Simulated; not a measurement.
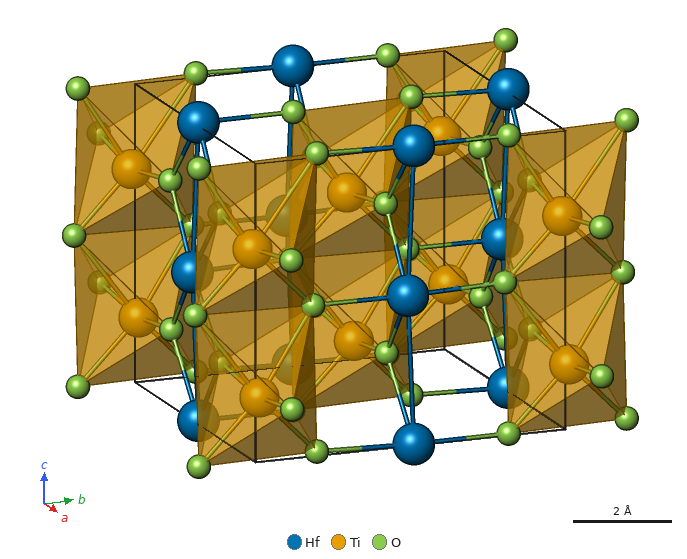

We look at a polyhedral model of the crystal slightly off an axis. The wireframe shows the conventional unit cell. Some neighbours outside the box are added.

HfTiO4, space group Cmc2_1 (No. 36), a = 6.631 Å, b = 6.828 Å, c = 6.326 Å, α = 90.00°, β = 90.00°, γ = 90.00°. The initial geometry was a structure type filled with these elements by a generator (whether the compound takes this form wasn't checked). Earlier steps of the study, as a rule a relaxation of our own, may have changed the cell and positions, so they can lie some per cent off the listed ones. The program was used for an electronic-structure calculation on it.

This one geometry was computed with an electronic-structure code (DFT, plane waves, PAW) at four levels of theory: r2SCAN, PBE+U (U_eff = 4.00 eV on Ti d), PBE and PBEsol.

Q: Which level gives the highest pressure at this volume, and what does that say about its equilibrium volume?

A: Highest: PBE+U (U_eff = 4.00 eV on Ti d) (1.4 GPa), which points to the largest equilibrium volume. Lowest, with the smallest volume: PBEsol (-6.3 GPa). Levels within 0.5 GPa of each other can't be told apart.

Q: How does the band gap change with the level of theory?

A: PBEsol: a gap of 2.69 eV, indirect; PBE: a gap of 2.73 eV, indirect; PBE+U (U_eff = 4.00 eV on Ti d): a gap of 3.10 eV, indirect; r2SCAN: a gap of 3.11 eV, indirect.

Q: Collect the results in a table.

A:
| level | cutoff (eV) | k-mesh of the run's cell | gap (eV) | pressure (GPa) |
| --- | --- | --- | --- | --- |
| r2SCAN | 500 | 6×6×4 | 3.11 | -5.0 |
| PBE+U (U_eff = 4.00 eV on Ti d) | 420 | 6×6×4 | 3.10 | 1.4 |
| PBE | 420 | 6×6×4 | 2.73 | 0.0 |
| PBEsol | 420 | 6×6×4 | 2.69 | -6.3 |

Gaps are taken on the k-mesh, the band path or extra points of each run.

Wall time of the runs with 12 atoms in the input: PBE single point, 63 s; PBEsol single point, 64 s; PBE+U single point, 76 s; r2SCAN single point, 1.7 min. They ran on 4 threads of Intel Xeon Platinum 8259CL (Skylake/Cascade Lake). Launch command: `dft run input.yaml --threads 4 --pin off --max-ram 8192MiB --backend cpu --events-out ev --progress --plain --runs-dir out`. This isn't a like-for-like benchmark. The hosts were shared with other jobs. The program was a development build.
